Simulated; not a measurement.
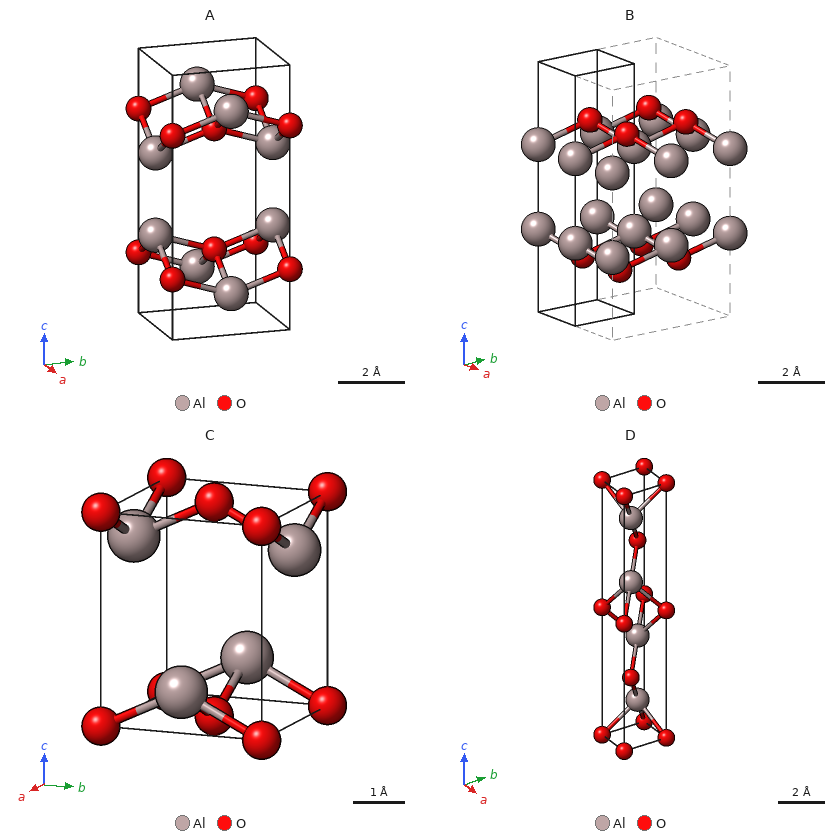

Four structures of AlO, each relaxed to rest (conventional cells in solid outline, small ones repeated, each panel with its own scale). Method: DFT PBE, scalar-relativistic, plane waves, PAW, without spin polarisation.

### Give the type and space group of each panel.

A: 8 atoms a cell on a body-centred orthorhombic lattice, Immm; B: 4 atoms a cell on a primitive hexagonal lattice, P-3m1; C: 4 atoms a cell on a primitive tetragonal lattice, P4/nmm; D: 8 atoms a cell on a primitive hexagonal lattice, P6_3/mmc.

### Rank them by energy, lowest first.

A, then B (+82 meV/atom), C (+398 meV/atom) and D (+1133 meV/atom), energies at zero smearing.

### Collect the results in a table.

| panel | structure | E − E(lowest) (meV/atom) | volume (Å³/atom) | gap (eV) |
| --- | --- | --- | --- | --- |
| A | Immm | 0 | 12.9 | 2.10 |
| B | P-3m1 | 82 | 14.9 | 1.09 |
| C | P4/nmm | 398 | 13.0 | metal |
| D | P6_3/mmc | 1133 | 10.6 | metal |

Some of these may be structure types tried for this composition rather than known phases, and the most stable form need not be among them. Gaps are taken on the k-mesh, the band path or extra points of each run.

Cost: 4 timed runs behind this (PBE cell relaxation; inputs of 4 to 8 atoms) took 18 to 30 s of wall time each, on one thread of Arm Neoverse V2 or Intel Xeon 6975P-C (Granite Rapids). Launch command of the longest: `dft run input.yaml --threads 1 --pin off --max-ram 2048MiB --backend cpu --events-out ev --progress --plain --runs-dir out`. The hosts were shared, and the program was a development build.
